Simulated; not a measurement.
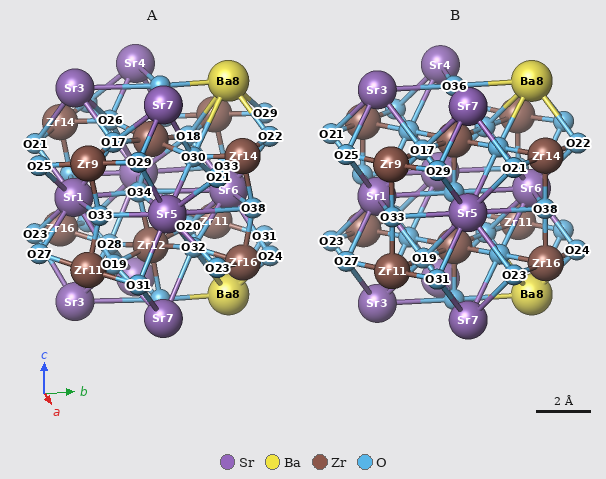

Two geometries of a defect cell of composition Sr₇BaZr₈O₂₄, drawn at one scale. One is the start of a relaxation, the other its converged end. A ball-and-stick model of the atoms within 5.8 Å of the atom that moves most (axes of the larger cell on standard axes (2 times the calculation's cell)), seen slightly off an axis.

The calculation used DFT, PBEsol, PAW, plane waves. (plane-wave cutoff 420 eV; k-point mesh 1 × 1 × 1; mesh shifted by (0.25, 0.25, 0.25); no spin polarisation; atoms relaxed in a fixed cell; force threshold 0.03 eV/Å; at most 80 steps)

> Which one is relaxed?

Structure A is the relaxed one. The largest moves, 0.46 Å, are those of O atoms. By element the largest moves are O 0.46 Å, Sr 0.22 Å, Ba 0.12 Å, Zr 0.05 Å. The cell doesn't change. Among the contacts that change: O–Sr 2.893 → 3.470 Å, O–Sr 2.882 → 3.455 Å, O–Sr 2.915 → 3.472 Å, O–Sr 2.903 → 3.434 Å. Bond angles that change, for instance: Zr–O–Zr 179.7° → 155.5°, Zr–O–Zr 178.5° → 155.3°, Zr–O–Zr 178.9° → 157.9°. Over 9 geometry steps the energy falls by 1.963 eV per cell of the calculation. Largest force component: 1.4 eV/Å at the start, 0.026 eV/Å at the end. The run took 8.1 s on 1 × NVIDIA GB300 Max-Q with 8 threads of Arm Neoverse-V2, peak memory 1.9 GiB.

Limits of the set-up: the periodic images lie only 8.3 Å apart, so the values are limited by the cell's size.
